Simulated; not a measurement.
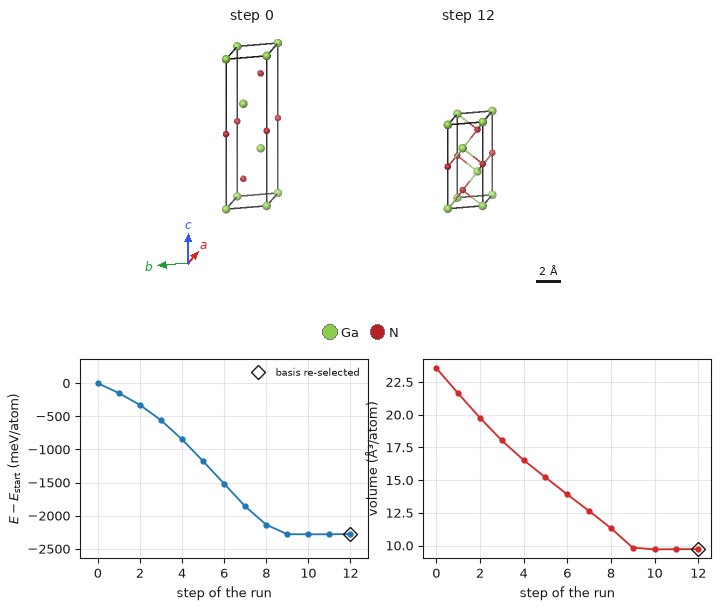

First and last geometry of a relaxation of crystalline GaN (a generated structure, set up in R-3m) (coarse preliminary run), with the history of the run. Style: ball-and-stick. Shown: the conventional cell (3 times the calculation's cell), from a free direction. Lengths and directions refer to the drawn axes.

The calculation used DFT PBE, scalar-relativistic, plane waves, PAW. (plane-wave cutoff 420 eV; k-point mesh 6 × 6 × 6; occupations gaussian; smearing width 0.1 eV; collinear spin; cell and atoms relaxed; force threshold 0.04 eV/Å; at most 70 steps)

Q: Did the run converge, and what did it change?

A: It converged. The atoms keep their places relative to the cell (all moves are under 0.005 Å). Cell: a = b 3.514 → 3.019 Å (−14.1 %), c 13.225 → 7.395 Å (−44.1 %). Volume −58.7 %. Among the contacts that change: Ga–N 2.996 → 2.135 Å. New near contacts form: Ga–N (3.00 → 2.13 Å). The space group (tolerance 0.01 Å) goes from R-3m (No. 166) to Fm-3m (No. 225). After 11 accepted moves (12 points after the start) the energy has fallen by 2276 meV per atom. All forces vanish by symmetry, so only the cell relaxes. The pressure goes from −8.51 to −0.36 GPa. The SCF was repeated once at an unchanged geometry on a basis and grid sized afresh for the cell, which shifted the energy by 4.1 meV per atom at most. The program noted that the starting moments weren't kept. The run took 46 s on 1 thread of Arm Neoverse V2, with other jobs on the host, peak memory 0.34 GiB.

| step | E − E(0), meV/atom | pressure, GPa | volume, Å³/atom | note |
| --- | --- | --- | --- | --- |
| 0 | 0.00 | -8.51 | 23.570 |  |
| 1 | -148.40 | -10.79 | 21.643 |  |
| 2 | -327.64 | -13.24 | 19.774 |  |
| 3 | -557.83 | -17.72 | 18.043 |  |
| 4 | -845.98 | -22.94 | 16.541 |  |
| 5 | -1175.41 | -25.14 | 15.219 |  |
| 6 | -1516.23 | -27.67 | 13.917 |  |
| 7 | -1857.65 | -27.33 | 12.649 |  |
| 8 | -2134.83 | -21.21 | 11.336 |  |
| 9 | -2278.52 | -2.37 | 9.842 |  |
| 10 | -2279.83 | 0.43 | 9.708 |  |
| 11 | -2279.81 | 0.01 | 9.727 |  |
| 12 | -2275.69 | -0.36 | 9.727 | same geometry, new basis |
